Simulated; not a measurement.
# Transmission past a defect: Ni wire along [111], 6 atoms a period, Al in place of one Ni, part 2 of 4

Aim: how much does this defect scatter, and at which energies?

DFT PBE, plane waves, PAW; relaxation of a wire's period (the session's first sound run).

So far: The structure; Relaxing the period.

## (2) Relaxing the period (continued)

Site moment by atom:

```csv
atom,site moment (μB)
Ni1,0.816
Ni2,0.813
Ni3,0.831
Ni4,0.813
Ni5,0.831
Ni6,0.816
```

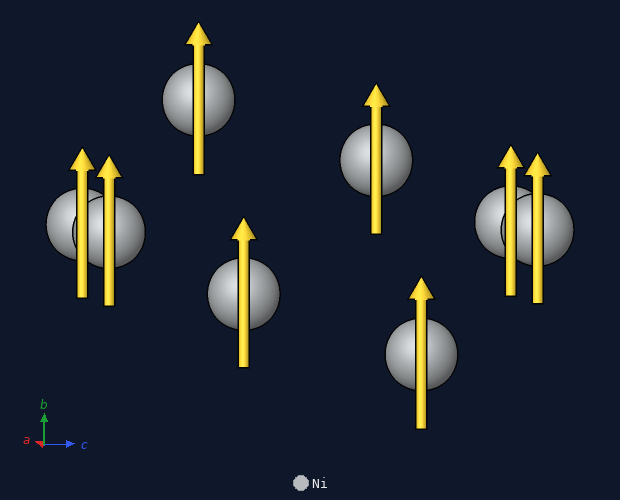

Site moment as arrows, the longest 0.831 μB. Up and down stand for the sign. Arrows give size and sign along the axis of quantisation, drawn up and down the page. Some periodic images of atoms are drawn too.

The cell's length comes to 5.214 Å with an absolute moment of 5.50 μB a cell. That is -14 % against the start, more than a small adjustment. 2 contacts a cell pass between under 1.1 and over 1.27 times the sum of covalent radii, so the wire has rearranged from the shape that names it.

## (3) The perfect wire

This step: DFT PBE, plane waves, PAW; channels and complex bands of a perfect wire.

At the relaxed period the Bloch states of the perfect wire are found at each energy: those that move forward count the open channels, and those that decay describe how a disturbance dies away inside the wire itself. An energy step of 0.035 eV is under the 0.039 eV that the program asks for its thermal average at 300 K.

Contents of input.yaml:

```yaml
crystal:
  lattice:
    - [9.289, 0.0, 0.0]
    - [0.0, 9.674, 0.0]
    - [0.0, 0.0, 5.2139884564]
  atoms:
    - { symbol: Ni, position: [0.417995129, 0.500003513, 0.0], spin: 0.82 }
    - { symbol: Ni, position: [0.544657257, 0.417091502, 0.345381417], spin: 0.81 }
    - { symbol: Ni, position: [0.544660641, 0.659522877, 0.239985302], spin: 0.83 }
    - { symbol: Ni, position: [0.544657257, 0.582915524, 0.654618583], spin: 0.81 }
    - { symbol: Ni, position: [0.544660641, 0.340484149, 0.760014698], spin: 0.83 }
    - { symbol: Ni, position: [0.671327249, 0.500003513, 0.0], spin: 0.82 }
magnetization:
  spin_polarized: true
kpoints:
  mp_grid: { grid: [1, 1, 16] }
scf:
  occupations: { method: fermi_dirac, width: 0.05 }
hamiltonian:
  xc: pbe
output:
  transmission:
    e_range: [-1.26, 1.26]
    de: 0.035
    kmesh: [1, 1]
    reduced_basis: true
    leads: [[0, 0]]
basis:
  ecutwfc: "350 eV"
```

The run is started by

```
$ dft run input.yaml --threads 4 --pin off --max-ram 16384MiB --backend cpu --events-out ev --progress --plain --runs-dir out
```

Numbers of over 12 decimals in the logs are rounded to 6 here.

Log:

```text
Warning: the atoms were moved onto the symmetric positions of the space group found under crystal.symmetry.tolerance 1.0e-5 (fractional; no operation is sought that the atoms, as they stand in a round, miss by more than twice it, and no atom is moved by as much as it), and the run uses the moved positions. Before a round's move an operation carried an atom to 4.53e-5 Å from where it should land, the largest such dist [...]
Warning: basis.ecutwfc = 350 eV is below the records' recommended 420 eV, and the density's cutoff is lower with it unless basis.ecutrho_ratio is high enough to keep the records' density cutoff: compare with a run at a higher cutoff
[...]
Crystal: 6 atoms, lattice volume = 468.538 Å³
Basis set: ecut = 350 eV, 6943 PW (Γ)
Bands: 68, of which v1, the nominal top of the filled ones, is band 54 counted from 1 (53 counted from 0)
Symmetry: 4 space group operations
[...]
k-points: 9 of 16
[...]
Starting moments: Σ|m| = 4.92 μB on 6 of 6 sites
[...]
SCF iter   1: F=—  HF=-35020.160285 eV  |F-HF|=—  |Δ(HF+E_count)|=         —  Δρ=2.60e-2 (↑2.60e-2 ↓1.88e-2)  dr2=1.45e1  dr2_m=4.33e-1  M=5.176 μB ∫|m|=5.441 μB  β_m=0.30  ethr=3.10e-3  ⟨swp⟩=7.6  Hψ=5895  notcnv=0  defer=13
[...]
SCF iter  14: F=-35027.613539 eV  HF=-35027.613540 eV  |F-HF|=4.18e-8  |Δ(HF+E_count)|=  2.62e-10  Δρ=3.41e-6 (↑5.85e-7 ↓3.41e-6)  dr2=4.78e-8  dr2_m=1.10e-8  M=4.971 μB ∫|m|=5.475 μB  ethr=6.49e-11  ⟨swp⟩=10.7  Hψ=4672  notcnv=0
SCF 1 converged in 14 iterations: F = -35027.613539 eV  dr2 = 4.78e-8
[...]
transmission: 12 of 72 steps passed
transmission: 18 of 72 steps passed
[...]
transmission: 72 of 72 steps passed
SCF converged after 14 iterations
Magnetization: 4.9711 μB (56.4856 up, 51.5144 down)
Absolute magnetization: 5.4784 μB (∫|ρ↑−ρ↓|, with the PAW one-centre terms)
[...]
Per-site moments (μB) at R_I (Å): [(0.809858, 0.947015), (0.807165, 0.938209), (0.825947, 0.942724), (0.807165, 0.938209), (0.825947, 0.942724), (0.809858, 0.947015)]
Free energy (F): -35027.613539 eV
[...]
Internal energy: -35027.517378 eV  (E = F + TS)
E sigma→0 (E₀):  -35027.565459 eV
Entropy (-TS):   -0.096161 eV (-16.027 meV/atom)
Fermi energy:    -1.046203 eV
[...]
--- Band table (eV; the first three rows and the last of 18) ---
  k-point 0 ↑: bands = [... 50 lower, -2.0228, -1.9794, -1.9288, -1.8045, -1.7316, -1.5024, -1.1350, 0.2254, ... 10 higher]
  k-point 1 ↑: bands = [... 50 lower, -2.0201, -1.9736, -1.9228, -1.8084, -1.7117, -1.5138, -1.1095, -0.0512, ... 10 higher]
  k-point 2 ↑: bands = [... 50 lower, -2.0089, -1.9525, -1.9056, -1.8203, -1.6572, -1.5474, -1.0327, -0.5118, ... 10 higher]
  k-point 8 ↓: bands = [... 50 lower, -1.1860, -0.9534, -0.8850, -0.8636, -0.8266, -0.6846, -0.1742, 0.0479, ... 10 higher]
--- Transmission ---
  basis      : 657 plane waves across, 6 finite elements along
  points     : 1, standing for a mesh of 1 x 1
  filling    : by the input's occupations and mesh, since the crystals that have channels conduct as metals do. If one of these is a semiconductor, that mesh has misplaced its level
  energies   : 73 from -1.260000 to 1.260000 eV about the Fermi level, 0.035000 eV apart; the leads are filled to 0.000000 eV, and channels, transmission and decay are at 0.000000 eV
  crystal 0  : Ni6, at the sites [0, 0], period 5.2140 Å: whole cells are its period
    offset         : up to 0.0000 Å between an atom of the period and one for which it stands
    filled         : 5.3 meV under the level at which it is neutral
    channels       : 3.000000e0 up, 2.000000e0 down
    conductance    : 2.0406e14 S/m² at 300 K; may be off by some 0.1 % by where its bands' edges are placed, 1.1 % from the distance to neutral
```

Wall time 2.7 min (4 threads of Arm Neoverse V2, shared host); peak memory 1.3 GiB; 9.7 min of CPU time.

Reading the cycles: dr2 is the Hartree energy of the density residual (eV), the measure of convergence; HF is the Harris–Foulkes estimate of the energy, which meets the free energy F at convergence.

This step gave:

```yaml
energy_at_zero_smearing: -35027.5655 eV
total_moment: 4.971 μB
absolute_moment: 5.478 μB
channels_at_the_energy_nearest_the_fermi_level_spin_up: 3
channels_at_the_energy_nearest_the_fermi_level_spin_down: 2
conductance_of_the_lead_as_this_run_defines_it: 2.367 G₀
band_gap: 0 eV
```

Open channels of the lead against energy, zero at the Fermi level:

```csv
energy (eV),spin up,spin down
-1.190,1,4
-1.015,3,1
-0.805,2,1
-0.595,3,5
-0.385,0,2
-0.210,0,1
0.000,3,2
0.210,3,3
0.385,3,1
0.595,2,3
0.805,3,3
1.015,3,2
1.190,2,3
```

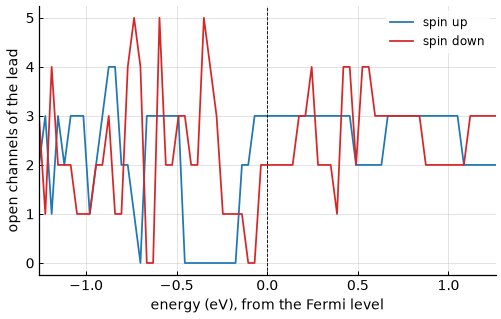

Open channels of the lead against energy.

Spin up; the slowest values at each energy, most degenerate partners merged, listed up to 1.5 1/Å. The Im kz of the slowest decaying states by energy, zero at the Fermi level:

```csv
energy (eV),decay 1 (Å⁻¹),decay 2 (Å⁻¹),decay 3 (Å⁻¹),decay 4 (Å⁻¹)
-1.015,0.0729,0.114,0.163,0.278
-0.490,0.286,0.387,0.443,0.628
0.000,0.393,0.594,0.750,0.771
0.490,0.00837,0.496,0.629,0.755
1.015,0.416,0.521,0.728,0.875
```

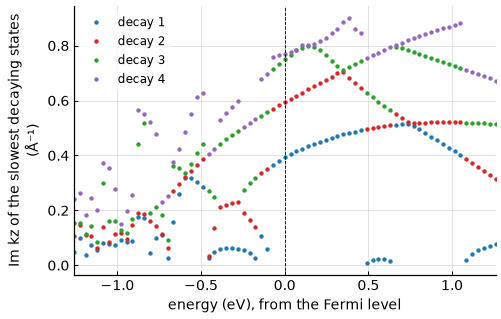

Im kz of the slowest decaying states, plotted against energy.

Spin down; the slowest values at each energy, most degenerate partners merged, listed up to 1.5 1/Å. Im kz of the slowest decaying states against energy, zero at the Fermi level:

```csv
energy (eV),decay 1 (Å⁻¹),decay 2 (Å⁻¹),decay 3 (Å⁻¹),decay 4 (Å⁻¹)
-1.190,0.279,0.308,0.407,0.432
-1.015,0.104,0.135,0.161,0.377
-0.805,0.0408,0.0738,0.176,0.246
-0.595,0.0730,0.229,0.375,0.507
-0.385,0.0218,0.0599,0.157,0.258
-0.210,0.154,0.207,0.219,0.258
0.000,0.160,0.261,0.277,0.533
0.210,0.0662,0.255,0.379,0.405
0.385,0.0208,0.0225,0.171,0.468
0.595,0.0361,0.483,0.637,0.698
0.805,0.260,0.579,0.684,0.736
1.015,0.0284,0.338,0.598,0.661
1.190,0.375,0.496,0.718,0.720
```

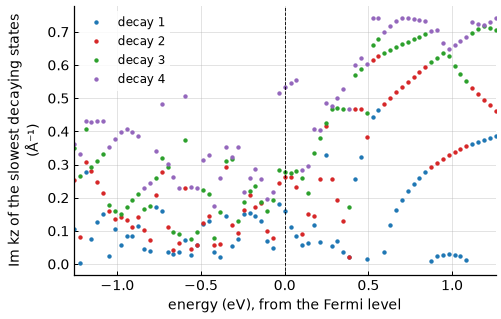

Im kz of the slowest decaying states, plotted against energy.

By hand: the program gives 2.0406 × 10^14 S/m² over the cell's cross-section of 89.86 Å² = 8.986 × 10^-19 m², so one cell conducts 1.834 × 10^-4 S. Divided by G0 = 2e²/h = 7.748 × 10^-5 S this is 2.37 G0, a resistance of 5.45 kΩ.

At the computed energy nearest the Fermi level there are 3 spin-up and 2 spin-down channels, and the thermal average gives 2.37 G₀.

(Continued in part 3 of 4.)

[Logs are printed without paths, hosts, clocks, repeated set-up lines and the standing remarks that a program may print on its own settings, such as how far it seeks lower states.]

[Hosts, paths, dates, database ids (printed as entryN), source tags and the programs' standing remarks are cut or masked in the printed files.]
